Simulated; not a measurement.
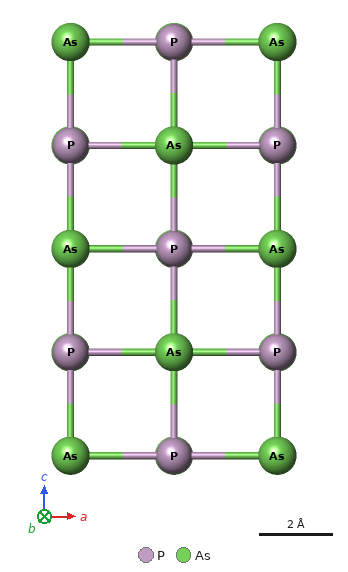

This is the input geometry for a relaxation of solid AsP (built on the rock salt_225 type) (coarse preliminary run). The picture is a ball-and-stick view of the conventional cell (4 times the calculation's cell), repeated 1 × 1 × 2 with one cell outlined, seen along the b axis. Lengths and directions refer to the drawn axes.

Case: rock salt type (Fm-3m, No. 225).

All numbers below come from DFT PBE, scalar-relativistic, plane waves, PAW.

The input:
```yaml
crystal:
  lattice:
    - [0.0, 2.8548778307, 2.8548778307]
    - [2.8548778307, 0.0, 2.8548778307]
    - [2.8548778307, 2.8548778307, 0.0]
  atoms:
    - { symbol: P, position: [0.5, 0.5, 0.5] }
    - { symbol: As, position: [0.0, 0.0, 0.0] }
basis:
  ecutwfc: 420
kpoints:
  mp_grid: { grid: [6, 6, 6] }
hamiltonian:
  xc: pbe
scf:
  occupations: { method: gaussian, width: 0.1 }
  lower_state_search: "off"
output:
  forces: true
  stress: true
  eigenvalues: true
relax:
  adjacent_minimum: "off"
  f_tol: 0.04
  max_steps: 70
  cell: { stress_tol: 0.4 }
```

Run as
```bash
dft run input.yaml --threads 1 --pin off --max-ram 2560MiB --backend cpu --events-out ev --progress --plain --runs-dir out
```

Q: Predict the outcome.

A: The energy falls by 0.569 eV per cell of the calculation in 3 accepted moves (4 points after the start). All forces vanish by symmetry, so only the cell relaxes. The pressure goes from −13.16 to −0.19 GPa. At 1 point the geometry stayed and the basis and grid were re-selected for the new cell (energy shift of 0.9 meV per cell of the calculation at most each time). The atoms keep their places relative to the cell (all moves are under 0.005 Å). Cell: a = b = c 5.710 → 5.231 Å (−8.4 %). Volume −23.1 %. Some distances before and after: P1–As2 2.855 → 2.615 Å. The space group stays Fm-3m (No. 225). Cost: 9.2 s on 1 thread of Arm Neoverse N1, with other jobs on the host, peak memory 0.29 GiB.

The structure at the end:

```
P As
1.0
     0.00000    2.61536    2.61536
     2.61536    0.00000    2.61536
     2.61536    2.61536    0.00000
P As
1 1
Direct
  0.50000 0.50000 0.50000
  0.00000 0.00000 0.00000
```

After the run, drawn alike:

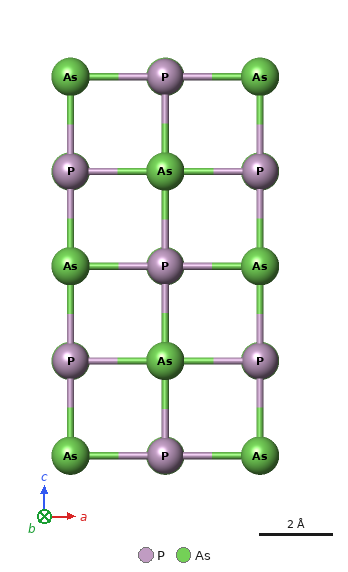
